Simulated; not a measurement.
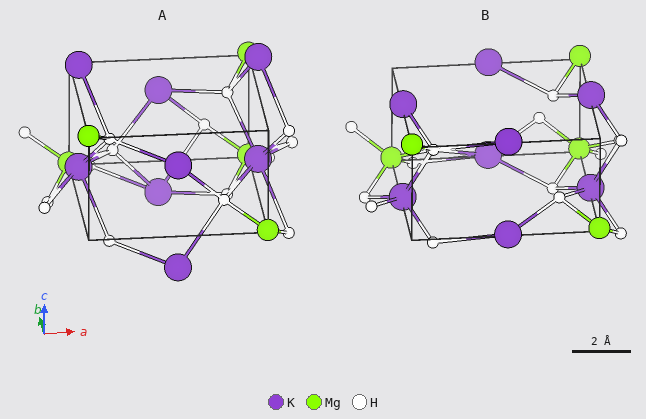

Two geometries of solid K₂MgH₄ (built on the Cu2WS4-111 type type), drawn at one scale. One is the start of a relaxation, the other its converged end. A ball-and-stick model of the cell of the calculation, seen from a free direction.

Computed with an electronic-structure code, DFT, PBEsol, plane waves, PAW. Set-up: plane-wave cutoff 420 eV; k-point mesh 4 × 4 × 6; occupations fermi dirac; smearing width 0.05 eV; no spin polarisation; cell and atoms relaxed; force threshold 0.01 eV/Å; at most 120 steps.

> Which one is relaxed?

Structure A is the relaxed one. Case: shaken. After 10 accepted moves (12 points after the start) the energy has fallen by 115 meV per atom. The largest force component goes from 0.97 to 0.00078 eV/Å. Pressure: 1.94 GPa at the start and 0.01 GPa at the end. The SCF was repeated twice at an unchanged geometry on a basis and grid sized afresh for the cell, which shifted the energy by 0.3 meV per atom at most. The largest move relative to the cell is that of a K atom, 1.26 Å along −c. Largest moves by element: K 1.26 Å, H 0.38 Å, Mg 0.04 Å. The drawn cell changes as follows: a 6.566 → 6.269 Å (−4.5 %), b 6.631 → 6.269 Å (−5.5 %), c 3.546 → 3.900 Å (+10.0 %), α 90.2° → 90.0°, β 89.7° → 90.0°, γ 89.5° → 90.0°; the volume changes by −0.7 %. Among the contacts that change: H–K 3.624 → 2.637 Å, H–K 3.556 → 2.636 Å, H–K 3.439 → 2.636 Å, H–K 2.325 → 2.838 Å. New bonds form, among them: H–K (3.56 → 2.64 Å), H–K (3.62 → 2.64 Å). Among the angles between lasting bonds that change: H–K–H 142.0° → 85.1°, H–K–H 135.9° → 85.1°, H–K–H 130.9° → 101.8°. The space group (tolerance 0.01 Å) goes from P1 (No. 1) to P-4 (No. 81). Cost: 61 s on 4 threads of Arm Neoverse V1 (shared host), peak memory 0.51 GiB.
